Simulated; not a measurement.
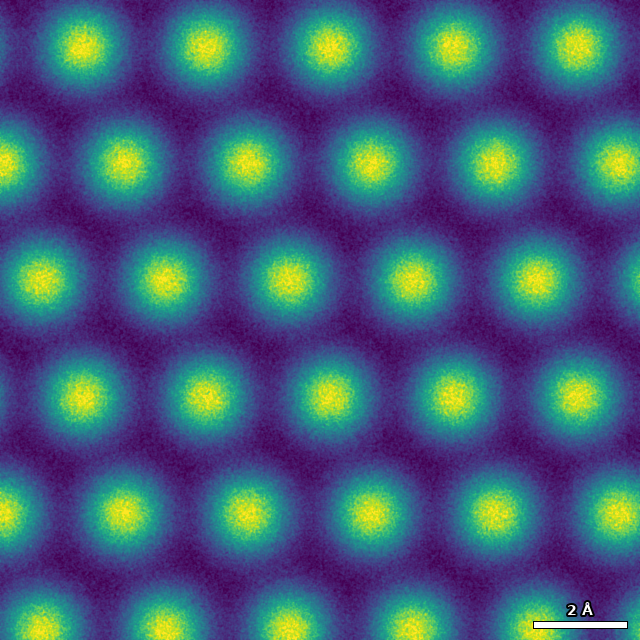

HAADF-like image of Hf (Fm-3m, No. 225). Simulated incoherent Z contrast: every atom adds Z^1.7 spread by a probe of 1.30 Å full width; channelling and multiple scattering are left out. The display is stretched by a gamma of 0.8; percentages refer to the linear signal. Shot noise was added. Structure: coordinates from a relaxation with DFT PBEsol, scalar-relativistic, plane waves, PAW; the starting structure was generated, so it need not be a known form of this composition.

```
Hf
1.0
     4.41893    0.00000    0.00000
     0.00000    4.41893    0.00000
     0.00000    0.00000    4.41893
Hf
4
Direct
  0.00000 0.00000 0.00000
  0.00000 0.50000 0.50000
  0.50000 0.00000 0.50000
  0.50000 0.50000 0.00000
```

Along which zone axis is the crystal seen: [110], [001], [211] or [210]? (Directions equivalent by symmetry count as one.)

[110]. The projected cells are 2.71 × 2.71 Å, 109° for [110]; 2.21 × 2.21 Å, 90° for [001]; 1.56 × 2.55 Å, 90° for [211]; 0.99 × 2.21 Å, 90° for [210], and the image repeats as the [110] one does.

Timing: the PBEsol cell relaxation behind this took 3.7 min on one thread (processor not recorded). The program was a development build.
